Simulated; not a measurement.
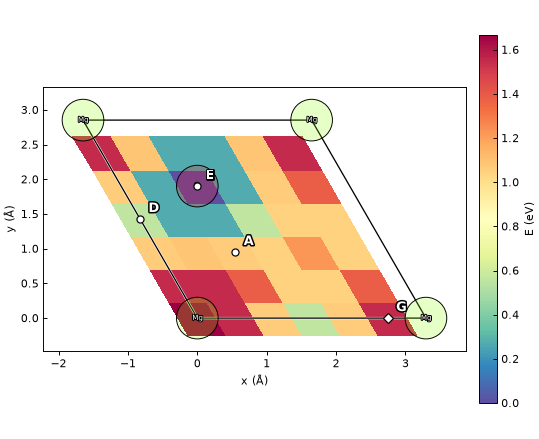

Pt on a two-dimensional sheet of MgO of the honeycomb type (8 atoms of substrate and one adsorbate in a 2 × 2 cell). Pt is moved over the surface cell; relaxed at each place: the height of the adsorbate's atoms; substrate rigid; the origin of the map has the adsorbate above Mg1. Places are given modulo a cell vector. The map is drawn in real space over the plane of the surface. The scan uses a 6 × 6 grid; 10 points were computed and 26 follow by symmetry. Places are given in fractions of the 1 × 1 surface cell. Energies: eV, counted from the lowest grid point. Energies and slopes of some neighbouring points disagree (a jump in structure or state, or too coarse a mesh). The magnetic moment jumps between some neighbouring points. All numbers below come from DFT PBE+D3(BJ), scalar-relativistic, plane waves, PAW. Settings: cutoff 420 eV, k-mesh 6×6×1, gaussian smearing 0.05 eV, spin-polarised.

In the figure: one coloured cell a grid point, labelled circles for the atoms of the top layer, the outline of one cell of the plane, lettered points.

Is G the lowest point of the computed grid?

Answer. No. G lies 1.55 eV above the lowest grid point, which is at the top site over a surface O atom, (2/6, 4/6) of the cell vectors.

Rank the lettered points by energy, lowest first.

Answer. E (0.00 eV), D (0.56 eV), A (1.07 eV), G (1.55 eV).

PAW datasets: the set soft_1.

The run behind this (9 atoms in its input) took 20 min (wall time) on 2 threads of Intel Xeon 6975P-C (Granite Rapids). Launch command: `dft run input.yaml --threads 2 --pin off --max-ram 6144MiB --backend cpu --events-out ev --progress --plain --runs-dir out`. The host was shared, so the time is rough. The program was a development build.
